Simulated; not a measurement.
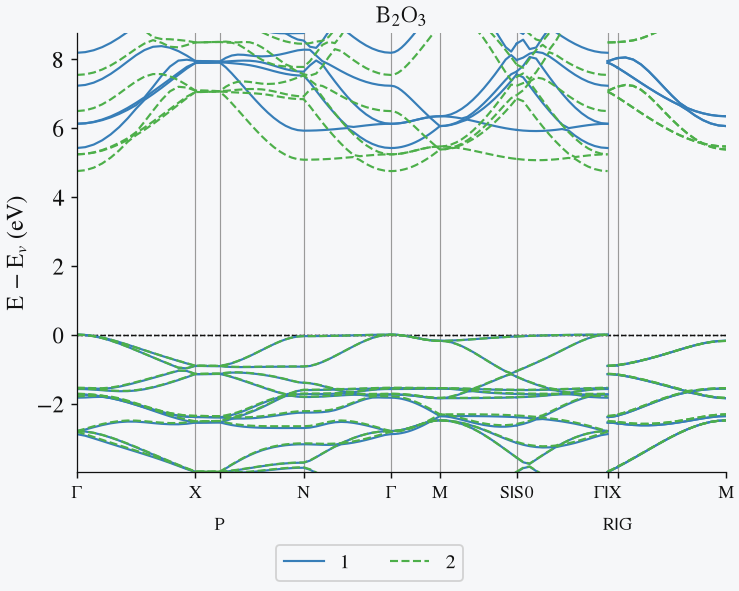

Band structures of B$_{2}$O$_{3}$, space group I4_1/amd (No. 141), 10 atoms in the cell, by two methods on the same cell. Each is counted from its own valence-band top.

> Which curve is which? The methods: PBE, r2SCAN.

1 is r2SCAN; 2 is PBE. r2SCAN gives a gap of 5.42 eV along the path and PBE gives a gap of 4.75 eV along the path.

Settings. r2SCAN: DFT r2SCAN, scalar-relativistic, plane waves, PAW, no spin polarisation, 8×8×8 k mesh, 500 eV cutoff. PBE: DFT PBE, scalar-relativistic, plane waves, PAW, no spin polarisation, 8×8×8 k mesh, 420 eV cutoff, Gaussian smearing of 0.02 eV.

The structure is an invented one, so it need not be a known or stable phase.

Of two timed runs behind this (inputs of 10 atoms), the shorter needed 3.7 min of wall time and the longer 5.4 min, on one thread of Arm Neoverse V1. The hosts were shared with other jobs. The program was a development build.
